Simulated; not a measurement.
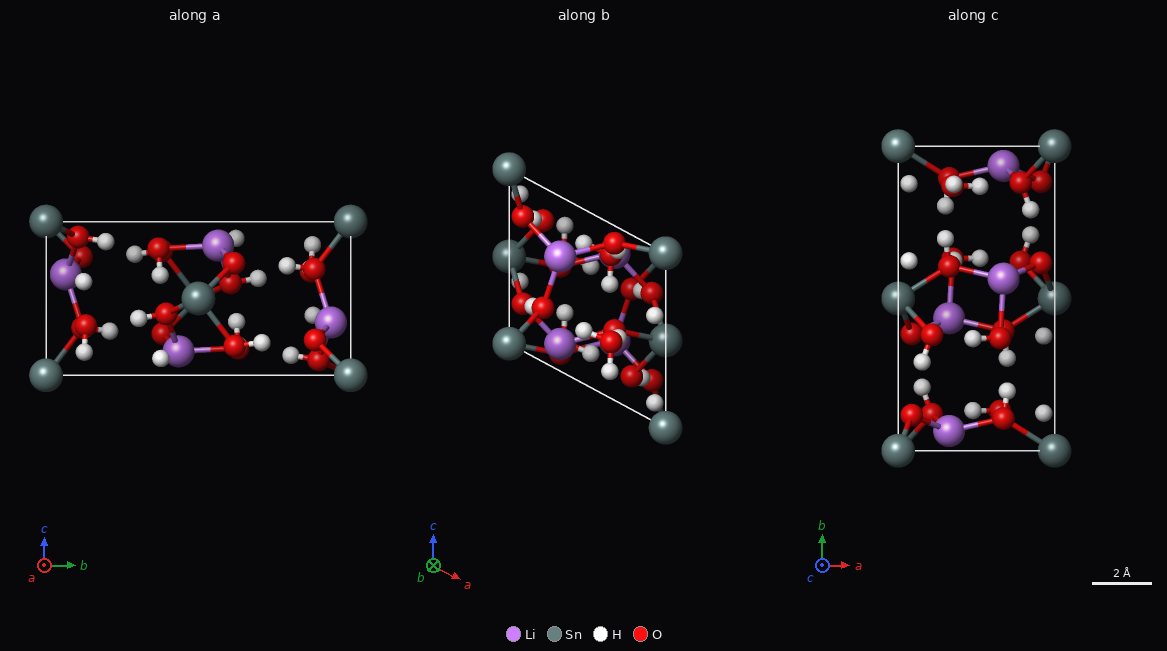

View along the a axis, along the b axis and along the c axis, drawn as a ball-and-stick model. One conventional unit cell is framed, with atoms on its boundary repeated.

The box has a = 6.10 Å, b = 10.47 Å, c = 6.00 Å, α = 90.00°, β = 118.25°, γ = 90.00°.

The bonds drawn are H–O up to 1.27 Å, Li–O up to 2.47 Å, O–Sn up to 2.65 Å (cut-off distances).

The composition is Li2SnH10O8.

Give the coordination environment of H.

Answer. Each H has one O at about 1.0 Å.

In how many dimensions do the bonds extend?

Answer. The bonds build Li2SnH10O8 layers parallel to (010).

Its origin is a measured structure from the Crystallography Open Database. Earlier steps of the study may have refined or changed the cell and positions. A calculation with the program used it as input.

The run behind this (42 atoms in its input) took 3.4 min of wall time on 4 threads of Intel Xeon 6975P-C (Granite Rapids). The host was shared, and the program was a development build.
